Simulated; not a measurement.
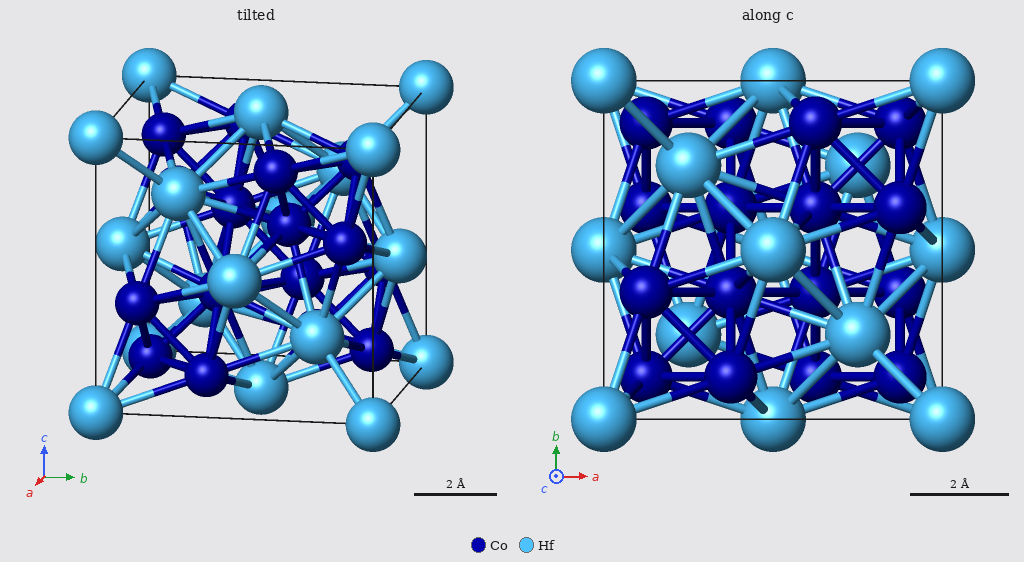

We look at a ball-and-stick model of the crystal slightly off an axis and along the c axis. The wireframe shows the conventional unit cell. Cell: a = 6.97 Å, b = 6.97 Å, c = 6.97 Å, α = 90.00°, β = 90.00°, γ = 90.00°.

The geometry is that of a generated cell, made by putting these elements into a known structure type (the compound may or may not exist in this form), without relaxation. The program was used for an electronic-structure calculation on it.

> Notes on the structure:

Its composition is HfCo2. The lattice is face-centred cubic and the space group Fd-3m (No. 227). Among the common structure types it is cubic Laves phase (C15, MgCu₂ type). One cell contains 8 Hf, 16 Co, 24 atoms in all. Co bonds to six Co and six Hf (about 2.5 Å to Co, 2.9 Å to Hf). Hf is coordinated by twelve Co and four Hf (about 2.9 Å to Co, 3.0 Å to Hf). The bonds build a three-dimensional framework.

Level of theory and settings: unnamed code, DFT, PAW plane waves, PBE, spin-orbit, a basis cut at 420 eV, k-points about 0.26 Å⁻¹ apart, Fermi-Dirac smearing of 0.1 eV, spinor wavefunctions.

> Which atoms carry magnetic moments in this run, and how do they order?

The state reached is ferromagnetic. Sizes: Co 0.8 μB; net moment 2.7 μB in the run's cell of 6 atoms.

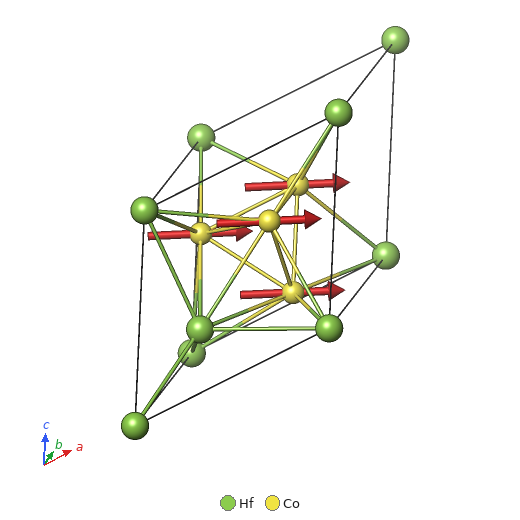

Site moments above 0.25 μB as arrows, small induced ones on non-metal atoms left out (red along the largest or up, blue against, purple across). The run's cell of 6 atoms is drawn, so axes and origin can differ from the first picture.

> Is it conducting or gapped at this level?

No gap: in this calculation bands cross the Fermi level.

> What are the atomic charges by Bader's partition?

Hf +1.30 e; Co -0.65 e.

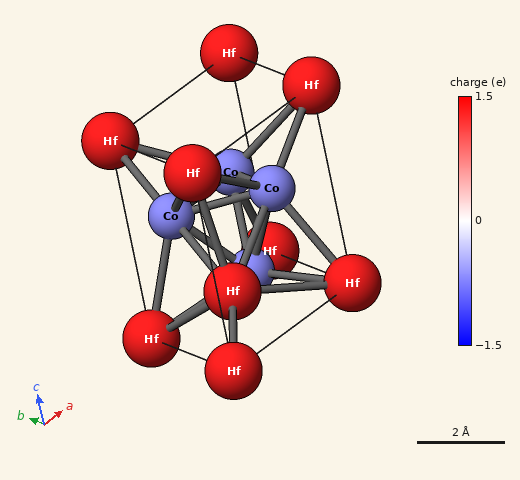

The atoms coloured by those charges. The run's cell of 6 atoms is drawn, so axes and origin can differ from the first picture.

> Has the structure come to rest?

No. All forces vanish to within 0.01 eV/Å. The pressure is -5.9 GPa, so the cell would contract.

Cost: the run behind this (6 atoms in its input) needed 15 min of wall time on 2 threads (processor not recorded). The program was a development build.
